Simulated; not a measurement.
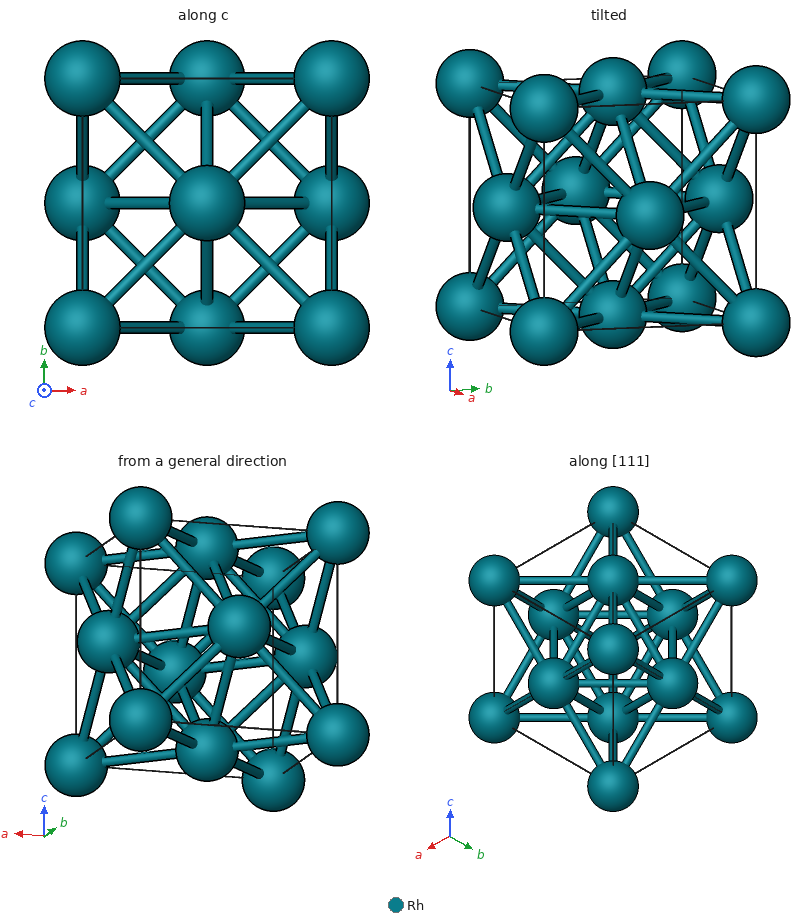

Ball-and-stick drawing of the structure, looking along the c axis, slightly off an axis, from a general direction and along [111]. The edges of the conventional unit cell are marked.

Q: What is the cell content?

A: 4 (rhodium), counting shared atoms by their share.

Q: Give the crystal system and centring.

A: Face-centred cubic.

Q: What space-group symmetry does the structure have?

A: Fm-3m (No. 225), with Rh on 4a.

Q: Name the structure type.

A: Face-centred cubic (Cu type).

Q: Describe the bonded network.

A: The bonds build a three-dimensional framework.

Starting structure: the standard structure of this element. The cell was then set to another volume. The program was used for an electronic-structure calculation on it.

Run time: a run of the PBE single point with spin-orbit coupling behind this took 3.3 s of wall time on 4 threads (processor not recorded). The program was a development build.
